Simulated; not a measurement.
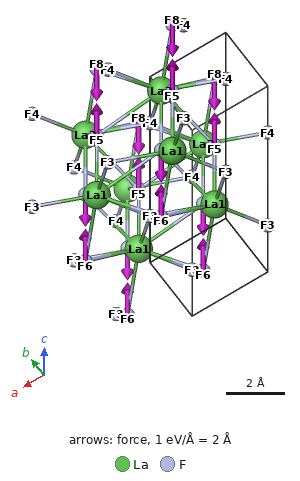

Starting geometry of solid LaF3 (a generated structure, set up in P6_3/mmc) (coarse preliminary run) with the computed forces as purple arrows. Style: ball-and-stick. Shown: the cell of the calculation, repeated 2 × 2 × 1 with one cell outlined, from a free direction.

The calculation used DFT PBEsol, scalar-relativistic, plane waves, PAW.

The input:
```yaml
crystal:
  lattice:
    - [4.1479985464, 0.0, 0.0]
    - [-2.0739992732, 3.5922721161, 0.0]
    - [0.0, 0.0, 7.353997423]
  atoms:
    - { symbol: La, position: [0.3333333333, 0.6666666667, 0.25] }
    - { symbol: La, position: [0.6666666667, 0.3333333333, 0.75] }
    - { symbol: F, position: [0.0, 0.0, 0.25] }
    - { symbol: F, position: [0.0, 0.0, 0.75] }
    - { symbol: F, position: [0.3333333333, 0.6666666667, 0.57] }
    - { symbol: F, position: [0.6666666667, 0.3333333333, 0.07] }
    - { symbol: F, position: [0.6666666667, 0.3333333333, 0.43] }
    - { symbol: F, position: [0.3333333333, 0.6666666667, 0.93] }
basis:
  ecutwfc: 420
kpoints:
  mp_grid: { grid: [6, 6, 4] }
hamiltonian:
  xc: pbesol
scf:
  occupations: { method: gaussian, width: 0.1 }
output:
  forces: true
  stress: true
  eigenvalues: true
relax:
  adjacent_minimum: "off"
  f_tol: 0.05
  max_steps: 80
  cell: { stress_tol: 0.5 }
```

Run as
```bash
dft run input.yaml --threads 2 --pin off --max-ram 5632MiB --backend cpu --events-out ev --progress --plain --runs-dir out
```

> What follows when this structure is relaxed?

It isn't relaxed: the largest force vector, on F atoms, is 0.65 eV/Å. The atoms end up moving mostly along the starting forces (cosine between the two patterns 1.00). The largest moves relative to the cell, 0.073 Å, are those of F5, F6, F7 and F8. F6 goes along +c. La stays in place. Cell: a = b 4.148 → 4.133 Å (−0.4 %), c 7.354 → 7.295 Å (−0.8 %). Volume −1.5 %. Near-neighbour distances that change, for instance: La1–F5 2.353 → 2.408 Å, La1–F6 2.736 → 2.689 Å, La1–F3 2.395 → 2.386 Å. The space group stays P6_3/mmc (No. 194). Over 3 accepted moves (5 points after the start) the energy falls by 13.1 meV per atom. Largest force component: 0.65 eV/Å at the start, 0.017 eV/Å at the end. The pressure goes from −0.94 to −0.36 GPa. The line search rejected the trial step at point 1 of the run, counted from 0. The SCF was repeated once at an unchanged geometry on a basis and grid sized afresh for the cell, which shifted the energy by 0.8 meV per atom at most. Cost: 5.4 s on 2 threads of AMD EPYC 9R45 96-Core Processor (Zen 5), on a shared host, peak memory 0.5 GiB.
